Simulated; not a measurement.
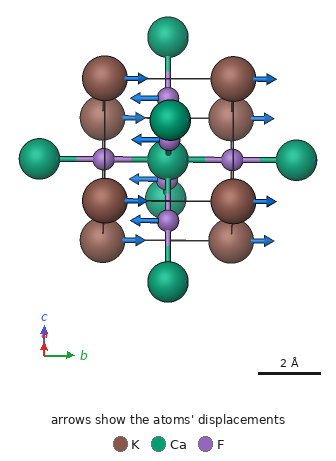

One vibrational mode of solid KCaF3 (a generated structure) at a fixed volume at the zone centre. Displacements are drawn as blue arrows; their common scale and sign are arbitrary. A ball-and-stick model of the cell of the calculation, seen from a free direction. Only the shorter bonds are drawn.

Level of theory: DFT PBEsol, scalar-relativistic, plane waves, PAW.

Input file:
```yaml
crystal:
  lattice:
    - [4.2023, 0.0, 0.0]
    - [0.0, 4.2023, 0.0]
    - [0.0, 0.0, 4.2023]
  atoms:
    - { symbol: K, position: [0.0, 0.0, 0.0] }
    - { symbol: Ca, position: [0.5, 0.5, 0.5] }
    - { symbol: F, position: [0.5, 0.5, 0.0] }
    - { symbol: F, position: [0.5, 0.0, 0.5] }
    - { symbol: F, position: [0.0, 0.5, 0.5] }
basis:
  ecutwfc: 420
kpoints:
  mp_grid: { grid: [6, 6, 6] }
hamiltonian:
  xc: pbesol
scf:
  occupations: { method: fixed }
output:
  eigenvalues: true
phonons:
  method: dfpt
  dielectric: true
  rigid_motions: translations
  eigenvectors: true
```

Run as
```bash
dft run input.yaml --threads 1 --pin off --max-ram 2560MiB --backend cpu --events-out ev --progress --plain --runs-dir out
```

Frequencies are those without the non-analytic (LO–TO) term.

> Describe the mode and give its frequency.

This is the T₁u mode (triply degenerate; one member of the set is drawn) at 20 cm⁻¹, optical level 2 of 4, counted from below (1 lower level is imaginary, so the structure is unstable), infrared-active by symmetry. All motion is along b; the kinetic energy is shared as F 56 %, K 43 %, Ca 1 %. Its infrared intensity is 10 (D/Å)²/amu for the set.

Cost: the PBEsol phonon run behind this took 3.1 min on one thread of Intel Xeon at 2.5 GHz (Skylake/Cascade Lake), with a peak memory of 0.84 GiB. The host was shared, and the program was a development build.
